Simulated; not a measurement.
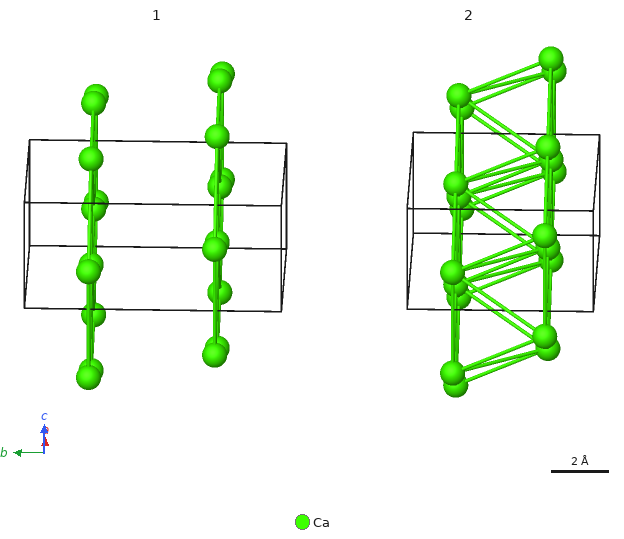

Two geometries of a crystal of Ca (built on the N_62 type) (coarse preliminary run), drawn at one scale. One is the start of a relaxation, the other its converged end. A ball-and-stick model of the cell of the calculation, seen from a free direction.

Theory: DFT PBE, scalar-relativistic, plane waves, PAW. Settings: plane-wave cutoff 420 eV; k-point mesh 4 × 2 × 4; occupations gaussian; smearing width 0.1 eV; no spin polarisation; cell and atoms relaxed; force threshold 0.04 eV/Å; at most 70 steps.

Which of the two is the end point?

Structure 2 is the relaxed one. Case: N type (Pnma, No. 62). Over 7 accepted moves (8 points after the start) the energy falls by 4.320 eV per cell of the calculation. The largest force component goes from 1.2 to 0.0038 eV/Å. The pressure goes from 1.96 to 0.17 GPa. At 1 point the geometry stayed and the basis and grid were re-selected for the new cell (energy shift of 7.4 meV per cell of the calculation at most each time). The largest moves relative to the cell, 1.11 Å, are those of Ca atoms. Cell: a 5.463 → 6.633 Å (+21.4 %), b 9.056 → 6.563 Å (−27.5 %), c 4.073 → 3.877 Å (−4.8 %). Volume −16.2 %. Some distances before and after: Ca–Ca 5.562 → 3.961 Å, Ca–Ca 2.888 → 3.839 Å, Ca–Ca 4.665 → 3.972 Å, Ca–Ca 4.158 → 3.844 Å. New near contacts form: Ca–Ca (5.56 → 3.96 Å). Bond angles that change, for instance: Ca–Ca–Ca 82.1° → 119.2°, Ca–Ca–Ca 150.0° → 179.9°, Ca–Ca–Ca 142.1° → 119.5°. The space group, which depends on the tolerance, stays Pnma (No. 62).

Limits of the set-up: the k-point mesh may be coarse for a cell with partly filled bands.

Run time: the PBE cell relaxation behind this (4 atoms in its input) took 17 s (wall time) on one thread (processor not recorded). The program was a development build.
